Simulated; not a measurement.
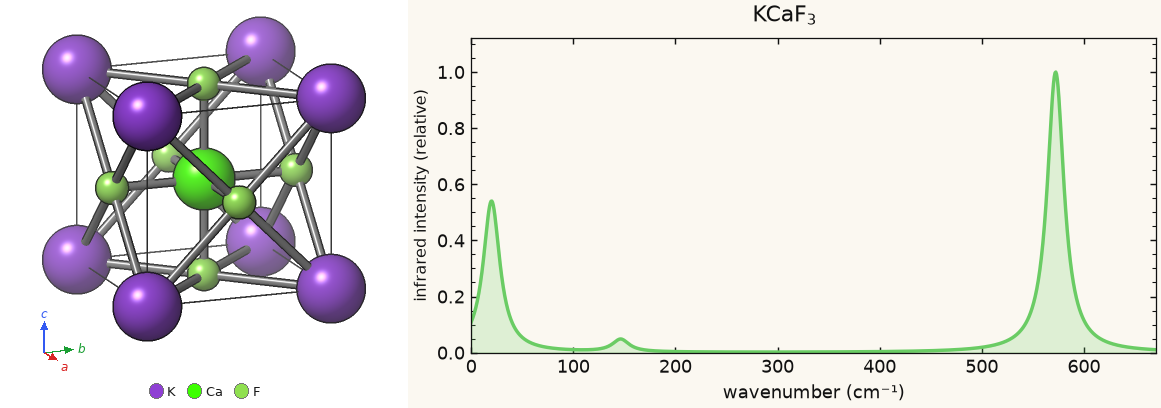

Plotted: infrared spectrum of the zone-centre phonons for KCaF₃, space group Pm-3m (No. 221) (cell built by us, not taken from a database). Lines are broadened by Lorentzians of 20 cm⁻¹ full width; the spectrum is scaled to its strongest line. These are zero-field (TO) frequencies; inactive modes don't show. Modes with imaginary frequency are left out of the spectrum. The conventional cell is drawn beside the plot.

Structure:
```cif
data_structure
_symmetry_space_group_name_H-M 'P 1'
_symmetry_Int_Tables_number 1
_cell_length_a 4.2023
_cell_length_b 4.2023
_cell_length_c 4.2023
_cell_angle_alpha 90.000
_cell_angle_beta 90.000
_cell_angle_gamma 90.000
_cell_volume 74.21
loop_
_atom_site_label
_atom_site_type_symbol
_atom_site_fract_x
_atom_site_fract_y
_atom_site_fract_z
_atom_site_occupancy
K1 K 0.00000 0.00000 0.00000 1
Ca1 Ca 0.50000 0.50000 0.50000 1
F1 F 0.50000 0.50000 0.00000 1
F2 F 0.50000 0.00000 0.50000 1
F3 F 0.00000 0.50000 0.50000 1
```

Method: infrared-active and silent optical phonons at the zone centre of an insulator with atoms at rest in the given cell, intensity summed over the level, zero macroscopic field, imaginary frequencies are negative; PAW. Level: PBEsol, no spin polarisation.

- wave cutoff: 420 eV
- k mesh: 6×6×6
- occupations: fixed
- pressure: 10.4 GPa

Which are the strongest infrared lines?

Answer. The strongest infrared line is at 572.3 cm⁻¹, followed by 19.9 (54 % of it).

Timing: the PBEsol phonon run behind this took 3.1 min of wall time on one thread of Intel Xeon at 2.5 GHz (Skylake/Cascade Lake), with a peak memory of 0.84 GiB. The command was `dft run input.yaml --threads 1 --pin off --max-ram 2560MiB --backend cpu --events-out ev --progress --plain --runs-dir out`. The host was shared with other jobs. The program was a development build.
